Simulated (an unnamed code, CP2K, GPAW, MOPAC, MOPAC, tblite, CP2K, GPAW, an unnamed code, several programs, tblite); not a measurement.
# Mg2Si from cheap methods to r2SCAN

Aim: run Mg2Si through methods of unlike cost and see what each gets.

Program: MOPAC, tblite, CP2K, GPAW, the unnamed code (versions at each run). Level of theory: no spin polarisation, static lattice; gaps from single points on the cell relaxed beforehand with r²SCAN. These are calculated values, not measurements.

### Step 1. The starting structure

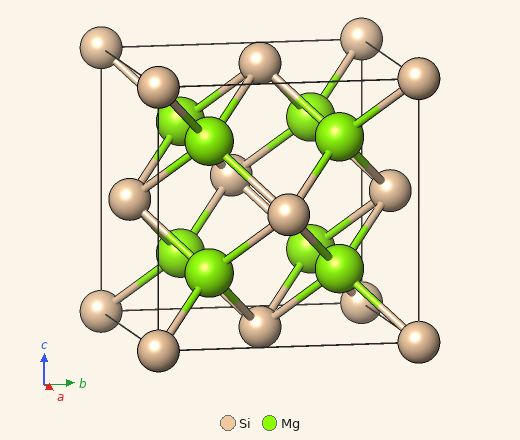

Start, viewed slightly off an axis; silicon light orange, magnesium green. Atoms on the faces are drawn again on the opposite ones. The cell drawn here is the conventional one.

Structure file:

```cif
data_structure
_symmetry_space_group_name_H-M 'P 1'
_symmetry_Int_Tables_number 1
_cell_length_a 4.4816
_cell_length_b 4.4816
_cell_length_c 4.4816
_cell_angle_alpha 60.000
_cell_angle_beta 60.000
_cell_angle_gamma 60.000
_cell_volume 63.65
loop_
_atom_site_label
_atom_site_type_symbol
_atom_site_fract_x
_atom_site_fract_y
_atom_site_fract_z
_atom_site_occupancy
Si1 Si 0.00000 0.00000 0.00000 1
Mg1 Mg 0.25000 0.25000 0.25000 1
Mg2 Mg 0.75000 0.75000 0.75000 1
```

The structure type (antifluorite) is imposed and need not be the compound's stable one.

### Step 2. GFN1-xTB (tight binding, tblite 0.8.0)

File run.py:

```python
import json
from ase import Atoms
from ase.build import make_supercell
from ase.units import Bohr, GPa, Hartree
from tblite.interface import Calculator

atoms = Atoms(['Si', 'Mg', 'Mg'],
              cell=[[0.0, 3.168963, 3.168963], [3.168963, 0.0, 3.168963], [3.168963, 3.168963, 0.0]],
              scaled_positions=[[-0.0, 0.0, 0.0], [0.25, 0.25, 0.25], [0.75, 0.75, 0.75]],
              pbc=True)
cluster = make_supercell(atoms, [[-2, 2, 2], [2, -2, 2], [2, 2, -2]])
calc = Calculator('GFN1-xTB', cluster.numbers, cluster.positions / Bohr, lattice=cluster.cell[:] / Bohr, periodic=cluster.pbc)
calc.set('temperature', 0.02 / Hartree)
calc.set('max-iter', 150)
res = calc.singlepoint()
levels = res.get('orbital-energies') * Hartree
nv = round(res.get('orbital-occupations').sum() / 2)
cells = len(cluster) // len(atoms)
out = {'energy_per_cell': res.get('energy') * Hartree / cells, 'homo': levels[nv - 1], 'lumo': levels[nv],
       'stress': (-res.get('virial') * Hartree / cluster.get_volume() / GPa).tolist(), 'charges': res.get('charges')[:len(atoms)].tolist(), 'electrons': 2 * nv / cells}
json.dump(out, open('results.json', 'w'))
for key, value in out.items():
    print(key, value)
```

On the command line:

```sh
python run.py
```

Log:

```text
------------------------------------------------------------
  cycle        total energy    energy error   density error
------------------------------------------------------------
      1     -103.2999818016  -1.0292182E+02   7.9012253E-01
      2     -104.0704567204  -7.7047492E-01   3.7719162E-01
      3     -104.1368228575  -6.6366137E-02   1.7658433E-01
      4     -104.1257359679   1.1086890E-02   3.2231624E-02
      5     -104.0184660066   1.0726996E-01   6.0803134E-02
      6     -104.1396058283  -1.2113982E-01   1.1164756E-02
      7     -104.1391796722   4.2615606E-04   8.7617624E-03
      8     -104.1389336937   2.4597850E-04   9.1700092E-03
      9     -104.1389328064   8.8735428E-07   9.4365059E-03
     10     -104.1397859630  -8.5315661E-04   6.7217714E-03
     11     -104.1403854328  -5.9946982E-04   3.1624429E-03
     12     -104.1403650081   2.0424749E-05   2.4788994E-03
     13     -104.1404401700  -7.5161918E-05   1.2535376E-03
     14     -104.1404514577  -1.1287741E-05   5.8237713E-04
     15     -104.1404524729  -1.0151970E-06   3.5614381E-04
     16     -104.1404526187  -1.4575458E-07   2.5346482E-04
     17     -104.1404527492  -1.3056989E-07   2.1548155E-04
     18     -104.1404528650  -1.1573754E-07   1.4489428E-04
     19     -104.1404528491   1.5867514E-08   1.3398844E-04
     20     -104.1404528565  -7.4268485E-09   1.3305962E-04
     21     -104.1404529457  -8.9144720E-08   5.7979172E-05
     22     -104.1404529531  -7.4704758E-09   4.1374810E-05
     23     -104.1404529692  -1.6041753E-08   1.7818367E-05
------------------------------------------------------------

energy_per_cell -88.55643957803358
homo -5.242260949208101
lumo -5.242259999136371
stress [[13.275404065014857, -7.139270743495401e-06, -7.139269599482515e-06], [-7.139270743559606e-06, 13.275404065501275, -7.139247008453562e-06], [-7.139269599449846e-06, -7.13924700846365e-06, 13.275404065042238]]
charges [-0.45821107984889187, 0.22909650522864367, 0.22908012836383762]
electrons 8.0
```

No gap; pressure 13.3 GPa. The 96 atoms of the cluster fold only a few k-points onto the zone centre, so gap and energy may not be converged in the cluster's size.

Further single points at scaled volumes (the reference cell, shape and fractional coordinates held; logs not shown):

```
volume (Å³/atom)  energy (meV/atom, from the lowest)
           18.67                               442.3
           19.94                               274.3
           21.22                               149.7
           22.49                                60.7
           23.76                                 0.0
```

The lowest point lies at the end of the range, so no fit is made.

### Step 3. PBE/DZVP (small basis, CP2K 2026.2)

A small atomic basis brings errors of its own in gap and pressure, and the grid adds noise to the pressure.

File run.inp:

```
&GLOBAL
 PROJECT run
 RUN_TYPE ENERGY_FORCE
 PRINT_LEVEL LOW
&END GLOBAL
&FORCE_EVAL
 METHOD QS
 STRESS_TENSOR ANALYTICAL
 &DFT
  BASIS_SET_FILE_NAME BASIS_MOLOPT
  POTENTIAL_FILE_NAME GTH_POTENTIALS
  &QS
   EXTRAPOLATION USE_GUESS
  &END QS
  &MGRID
   CUTOFF 700
   REL_CUTOFF 50
  &END MGRID
  &XC
   &XC_FUNCTIONAL PBE
   &END XC_FUNCTIONAL
  &END XC
  &KPOINTS
   SCHEME MONKHORST-PACK 5 5 5
   SYMMETRY F
   FULL_GRID F
  &END KPOINTS
  &SCF
   ADDED_MOS 9
   EPS_SCF 1e-6
   MAX_SCF 80
   &DIAGONALIZATION
   &END DIAGONALIZATION
   &MIXING
    METHOD BROYDEN_MIXING
    ALPHA 0.3
   &END MIXING
   &SMEAR
    METHOD FERMI_DIRAC
    ELECTRONIC_TEMPERATURE [K] 232
   &END SMEAR
   &PRINT
    &ITERATION_INFO
    &END ITERATION_INFO
   &END PRINT
  &END SCF
  &PRINT
   &BAND_STRUCTURE
    FILE_NAME bands.bs
    ADDED_MOS 6
    &KPOINT_SET
     UNITS B_VECTOR
     SPECIAL_POINT 0.00000000 0.00000000 0.00000000
     NPOINTS 0
    &END KPOINT_SET
    &KPOINT_SET
     UNITS B_VECTOR
     SPECIAL_POINT 0.50000000 0.00000000 0.50000000
     NPOINTS 0
    &END KPOINT_SET
    &KPOINT_SET
     UNITS B_VECTOR
     SPECIAL_POINT 0.62500000 0.25000000 0.62500000
     NPOINTS 0
    &END KPOINT_SET
    &KPOINT_SET
     UNITS B_VECTOR
     SPECIAL_POINT 0.37500000 0.37500000 0.75000000
     NPOINTS 0
    &END KPOINT_SET
    &KPOINT_SET
     UNITS B_VECTOR
     SPECIAL_POINT 0.50000000 0.50000000 0.50000000
     NPOINTS 0
    &END KPOINT_SET
    &KPOINT_SET
     UNITS B_VECTOR
     SPECIAL_POINT 0.50000000 0.25000000 0.75000000
     NPOINTS 0
    &END KPOINT_SET
    &KPOINT_SET
     UNITS B_VECTOR
     SPECIAL_POINT 0.00000000 0.50000000 0.50000000
     NPOINTS 0
    &END KPOINT_SET
    &KPOINT_SET
     UNITS B_VECTOR
     SPECIAL_POINT 0.25000000 0.00000000 0.00000000
     NPOINTS 0
    &END KPOINT_SET
    &KPOINT_SET
     UNITS B_VECTOR
     SPECIAL_POINT 0.00000000 0.25000000 0.00000000
     NPOINTS 0
    &END KPOINT_SET
    &KPOINT_SET
     UNITS B_VECTOR
     SPECIAL_POINT 0.00000000 0.00000000 0.25000000
     NPOINTS 0
    &END KPOINT_SET
    &KPOINT_SET
     UNITS B_VECTOR
     SPECIAL_POINT 0.25000000 0.25000000 0.00000000
     NPOINTS 0
    &END KPOINT_SET
    &KPOINT_SET
     UNITS B_VECTOR
     SPECIAL_POINT 0.25000000 0.00000000 0.25000000
     NPOINTS 0
    &END KPOINT_SET
    &KPOINT_SET
     UNITS B_VECTOR
     SPECIAL_POINT 0.00000000 0.25000000 0.25000000
     NPOINTS 0
    &END KPOINT_SET
    &KPOINT_SET
     UNITS B_VECTOR
     SPECIAL_POINT 0.25000000 0.25000000 0.25000000
     NPOINTS 0
    &END KPOINT_SET
   &END BAND_STRUCTURE
  &END PRINT
 &END DFT
 &SUBSYS
  &CELL
   A 4.48159072 0.00000000 0.00000000
   B 2.24079536 3.88117141 0.00000000
   C 2.24079536 1.29372380 3.65920350
  &END CELL
  &COORD
   SCALED
   Si -0.00000000 0.00000000 0.00000000
   Mg 0.25000000 0.25000000 0.25000000
   Mg 0.75000000 0.75000000 0.75000000
  &END COORD
  &KIND Si
   BASIS_SET DZVP-MOLOPT-SR-GTH
   POTENTIAL GTH-PBE
  &END KIND
  &KIND Mg
   BASIS_SET DZVP-MOLOPT-SR-GTH
   POTENTIAL GTH-PBE
  &END KIND
 &END SUBSYS
 &PRINT
  &STRESS_TENSOR
  &END STRESS_TENSOR
  &FORCES
  &END FORCES
 &END PRINT
&END FORCE_EVAL
```

On the command line:

```sh
cp2k.psmp -i run.inp
```

Log, cut to the lines that bear on the results:

```text
[...]
 CP2K| version string:                                       CP2K version 2026.2
[...]
                             - Atoms:                                          3
[...]
                             - Spherical basis functions:                     31
[...]
 Number of electrons:                                                         24
[...]
     1 NoMix/Diag. 0.30E+00     1.82783627      -130.8721323162 -1.31E+02
[...]
     9 Broy./Diag. 0.30E+00     0.00000049      -130.5130603330 -6.61E-05
  *** SCF run converged in     9 steps ***
[...]
  Overlap energy of the core charge distribution:               0.00000000000000
  Self energy of the core charge distribution:               -302.95140284389026
  Core Hamiltonian energy:                                     88.63667579701176
  Hartree energy:                                             102.24421876602898
  Exchange-correlation energy:                                -18.44255203228273
  Electronic entropic energy:                                  -0.00000001989369
  Fermi energy:                                                 0.20657103514632
  Total energy:                                              -130.51306033302691
  Total energy (extrapolated to T->0):                       -130.51306032308008
[...]
 ENERGY| Total FORCE_EVAL ( QS ) energy [hartree]           -130.513070166510317
 FORCES| Atomic forces [hartree/bohr]
 FORCES|   Atom     x               y               z               |f|
 FORCES|      1  1.00743302E-10  5.57734124E-09  9.65540299E-09   1.11509502E-08
 FORCES|      2 -1.88057020E-04 -1.08497987E-04 -7.67494715E-05   2.30277522E-04
 FORCES|      3  1.88019428E-04  1.08450070E-04  7.66072318E-05   2.30176869E-04
 FORCES| Sum    -3.74911629E-08 -4.23396566E-08 -1.32584304E-07
 FORCES| Total atomic force                                       1.44141706E-07
 STRESS| Analytical stress tensor [bar]
 STRESS|                        x                   y                   z
 STRESS|      x        2.24774752301E+04   3.81332739985E+03   2.69643008641E+03
 STRESS|      y        3.81332739985E+03   1.80737554644E+04   1.55802000807E+03
 STRESS|      z        2.69643008641E+03   1.55802000807E+03   1.69722324614E+04
 STRESS| 1/3 Trace                                             1.91744877186E+04
 STRESS| Determinant                                           6.49427724804E+12
[...]
```

Hardware: 2 threads of Arm Neoverse V2, shared host.

Gap 0.31 eV; pressure 1.9 GPa.

Further single points at scaled volumes (the reference cell, shape and fractional coordinates held; logs not shown):

```
volume (Å³/atom)  energy (meV/atom, from the lowest)
           18.67                               101.2
           19.94                                31.2
           21.22                                 0.0
           22.49                                 5.7
           23.76                                25.5
```

No fit is made from these points.

### Step 4. PBE/single-zeta (small basis, GPAW 26.7.0)

File run.py:

```python
import json
from ase import Atoms
from gpaw import GPAW, PW, FermiDirac

atoms = Atoms(['Si', 'Mg', 'Mg'],
              cell=[[0.0, 3.168963, 3.168963], [3.168963, 0.0, 3.168963], [3.168963, 3.168963, 0.0]],
              scaled_positions=[[-0.0, 0.0, 0.0], [0.25, 0.25, 0.25], [0.75, 0.75, 0.75]],
              pbc=True)
calc = GPAW(mode='lcao', basis='sz(dzp)', h=0.2, xc='PBE', kpts={'size': (4, 4, 4), 'gamma': True},
            occupations=FermiDirac(0.02), maxiter=100, legacy_gpaw=True, txt='gpaw.txt')
atoms.calc = calc
res = {'energy': atoms.get_potential_energy(force_consistent=True)}
res['electrons'] = calc.get_number_of_electrons()
res['k'] = calc.get_ibz_k_points().tolist()
res['levels'] = [calc.get_eigenvalues(kpt=i).tolist() for i in range(len(res['k']))]
points = [[0.0, 0.0, 0.0], [0.5, 0.0, 0.5], [0.625, 0.25, 0.625], [0.375, 0.375, 0.75], [0.5, 0.5, 0.5], [0.5, 0.25, 0.75], [0.0, 0.5, 0.5]]
bands = calc.fixed_density(kpts=points, symmetry='off', txt='bands.txt')
res['points'] = [bands.get_eigenvalues(kpt=i).tolist() for i in range(len(points))]
json.dump(res, open('results.json', 'w'))
print('free energy (eV):', round(res['energy'], 5))
```

On the command line:

```sh
python run.py
```

Log, cut to the lines that bear on the results:

```text
[...]
    cutoffs:
[...]
  Total Charge: 0.000000
[...]
Number of atoms: 3
[...]
Number of bands in calculation: 19
Number of valence electrons: 24
[...]
iter:   1    -7.970547        c
[...]
iter:   7    -7.618171c       c -4.26c
Converged after 7 iterations.
Dipole moment: (-1.087283, -1.087283, -1.087283) |e|*Ang
Energy contributions relative to reference atoms: (reference = -18785.634028)
Kinetic:         +0.392545
Potential:       +3.825452
External:        +0.000000
XC:             -11.867958
Entropy (-ST):   -0.000000
Local:           +0.031790
SIC:             +0.000000
--------------------------
Free energy:     -7.618171
Extrapolated:    -7.618171
[...]
 Kpt  Band  Eigenvalues  Occupancy
  0    10      4.64721    1.99999
  0    11      4.64721    1.99999
  0    12      6.27938    0.00000
  0    13      7.14072    0.00000
  1    10      3.03462    2.00000
  1    11      3.03471    2.00000
  1    12      5.78256    0.00000
  1    13      7.06381    0.00000
Fermi level: 4.89722
Gap: 0.500 eV
Transition (v -> c):
  (s=0, k=0, n=11, [0.00, 0.00, 0.00]) -> (s=0, k=5, n=12, [0.50, 0.50, 0.00])
Direct/indirect transitions are different
Direct gap: 1.632 eV
Transition at: (s=0, k=0, n=11, [0.00, 0.00, 0.00])
free energy (eV): -7.61817
```

Wall time 12 s (1 thread of Arm Neoverse V2, shared host); peak memory 0.17 GiB.

Gap 0.50 eV.

### Step 5. PBE/SZV (small basis, CP2K 2026.2)

File run.inp:

```
&GLOBAL
 PROJECT run
 RUN_TYPE ENERGY_FORCE
 PRINT_LEVEL LOW
&END GLOBAL
&FORCE_EVAL
 METHOD QS
 STRESS_TENSOR ANALYTICAL
 &DFT
  BASIS_SET_FILE_NAME BASIS_MOLOPT
  POTENTIAL_FILE_NAME GTH_POTENTIALS
  &QS
   EXTRAPOLATION USE_GUESS
  &END QS
  &MGRID
   CUTOFF 700
   REL_CUTOFF 50
  &END MGRID
  &XC
   &XC_FUNCTIONAL PBE
   &END XC_FUNCTIONAL
  &END XC
  &KPOINTS
   SCHEME MONKHORST-PACK 5 5 5
   SYMMETRY F
   FULL_GRID F
  &END KPOINTS
  &SCF
   ADDED_MOS 9
   EPS_SCF 1e-6
   MAX_SCF 80
   &DIAGONALIZATION
   &END DIAGONALIZATION
   &MIXING
    METHOD BROYDEN_MIXING
    ALPHA 0.3
   &END MIXING
   &SMEAR
    METHOD FERMI_DIRAC
    ELECTRONIC_TEMPERATURE [K] 232
   &END SMEAR
   &PRINT
    &ITERATION_INFO
    &END ITERATION_INFO
   &END PRINT
  &END SCF
  &PRINT
   &BAND_STRUCTURE
    FILE_NAME bands.bs
    ADDED_MOS 6
    &KPOINT_SET
     UNITS B_VECTOR
     SPECIAL_POINT 0.00000000 0.00000000 0.00000000
     NPOINTS 0
    &END KPOINT_SET
    &KPOINT_SET
     UNITS B_VECTOR
     SPECIAL_POINT 0.50000000 0.00000000 0.50000000
     NPOINTS 0
    &END KPOINT_SET
    &KPOINT_SET
     UNITS B_VECTOR
     SPECIAL_POINT 0.62500000 0.25000000 0.62500000
     NPOINTS 0
    &END KPOINT_SET
    &KPOINT_SET
     UNITS B_VECTOR
     SPECIAL_POINT 0.37500000 0.37500000 0.75000000
     NPOINTS 0
    &END KPOINT_SET
    &KPOINT_SET
     UNITS B_VECTOR
     SPECIAL_POINT 0.50000000 0.50000000 0.50000000
     NPOINTS 0
    &END KPOINT_SET
    &KPOINT_SET
     UNITS B_VECTOR
     SPECIAL_POINT 0.50000000 0.25000000 0.75000000
     NPOINTS 0
    &END KPOINT_SET
    &KPOINT_SET
     UNITS B_VECTOR
     SPECIAL_POINT 0.00000000 0.50000000 0.50000000
     NPOINTS 0
    &END KPOINT_SET
    &KPOINT_SET
     UNITS B_VECTOR
     SPECIAL_POINT 0.25000000 0.00000000 0.00000000
     NPOINTS 0
    &END KPOINT_SET
    &KPOINT_SET
     UNITS B_VECTOR
     SPECIAL_POINT 0.00000000 0.25000000 0.00000000
     NPOINTS 0
    &END KPOINT_SET
    &KPOINT_SET
     UNITS B_VECTOR
     SPECIAL_POINT 0.00000000 0.00000000 0.25000000
     NPOINTS 0
    &END KPOINT_SET
    &KPOINT_SET
     UNITS B_VECTOR
     SPECIAL_POINT 0.25000000 0.25000000 0.00000000
     NPOINTS 0
    &END KPOINT_SET
    &KPOINT_SET
     UNITS B_VECTOR
     SPECIAL_POINT 0.25000000 0.00000000 0.25000000
     NPOINTS 0
    &END KPOINT_SET
    &KPOINT_SET
     UNITS B_VECTOR
     SPECIAL_POINT 0.00000000 0.25000000 0.25000000
     NPOINTS 0
    &END KPOINT_SET
    &KPOINT_SET
     UNITS B_VECTOR
     SPECIAL_POINT 0.25000000 0.25000000 0.25000000
     NPOINTS 0
    &END KPOINT_SET
   &END BAND_STRUCTURE
  &END PRINT
 &END DFT
 &SUBSYS
  &CELL
   A 4.48159072 0.00000000 0.00000000
   B 2.24079536 3.88117141 0.00000000
   C 2.24079536 1.29372380 3.65920350
  &END CELL
  &COORD
   SCALED
   Si -0.00000000 0.00000000 0.00000000
   Mg 0.25000000 0.25000000 0.25000000
   Mg 0.75000000 0.75000000 0.75000000
  &END COORD
  &KIND Si
   BASIS_SET SZV-MOLOPT-SR-GTH
   POTENTIAL GTH-PBE
  &END KIND
  &KIND Mg
   BASIS_SET SZV-MOLOPT-SR-GTH
   POTENTIAL GTH-PBE
  &END KIND
 &END SUBSYS
 &PRINT
  &STRESS_TENSOR
  &END STRESS_TENSOR
  &FORCES
  &END FORCES
 &END PRINT
&END FORCE_EVAL
```

On the command line:

```sh
cp2k.psmp -i run.inp
```

Log, cut to the lines that bear on the results:

```text
[...]
 CP2K| version string:                                       CP2K version 2026.2
[...]
                             - Atoms:                                          3
[...]
                             - Spherical basis functions:                     14
[...]
 Number of electrons:                                                         24
[...]
     1 NoMix/Diag. 0.30E+00     1.40102088      -130.7397581786 -1.31E+02
[...]
     9 Broy./Diag. 0.30E+00     0.00000084      -130.2418895162 -1.67E-04
  *** SCF run converged in     9 steps ***
[...]
  Overlap energy of the core charge distribution:               0.00000000000000
  Self energy of the core charge distribution:               -302.95140284389026
  Core Hamiltonian energy:                                     89.39401623084994
  Hartree energy:                                             101.87820721628248
  Exchange-correlation energy:                                -18.56261840836981
  Electronic entropic energy:                                  -0.00009171109815
  Fermi energy:                                                 0.29491467479056
  Total energy:                                              -130.24188951621437
  Total energy (extrapolated to T->0):                       -130.24184366066530
[...]
 ENERGY| Total FORCE_EVAL ( QS ) energy [hartree]           -130.241957588442489
 FORCES| Atomic forces [hartree/bohr]
 FORCES|   Atom     x               y               z               |f|
 FORCES|      1 -8.87872154E-16 -8.00110716E-16 -3.73404651E-15   3.92066289E-15
 FORCES|      2 -3.07346561E-04 -1.77446622E-04 -1.25473697E-04   3.76421122E-04
 FORCES|      3  3.07346561E-04  1.77446622E-04  1.25473697E-04   3.76421122E-04
 FORCES| Sum     9.31916762E-14  5.20294799E-14  2.32166310E-13
 FORCES| Total atomic force                                       2.55524853E-13
 STRESS| Analytical stress tensor [bar]
 STRESS|                        x                   y                   z
 STRESS|      x        5.32868344304E+04   3.63795622037E+03   2.57242351654E+03
 STRESS|      y        3.63795622037E+03   4.90860850325E+04   1.48518982520E+03
 STRESS|      z        2.57242351654E+03   1.48518982520E+03   4.80358971164E+04
 STRESS| 1/3 Trace                                             5.01362721931E+04
 STRESS| Determinant                                           1.24594410184E+14
[...]
```

No gap; pressure 5.0 GPa.

Further single points at scaled volumes (the reference cell, shape and fractional coordinates held; logs not shown):

```
volume (Å³/atom)  energy (meV/atom, from the lowest)
           18.67                               174.5
           19.94                                88.5
           21.22                                35.4
           22.49                                17.1
           23.76                                 0.0
```

The lowest point lies at the end of the range, so no fit is made.

[end of part 1 of 2]
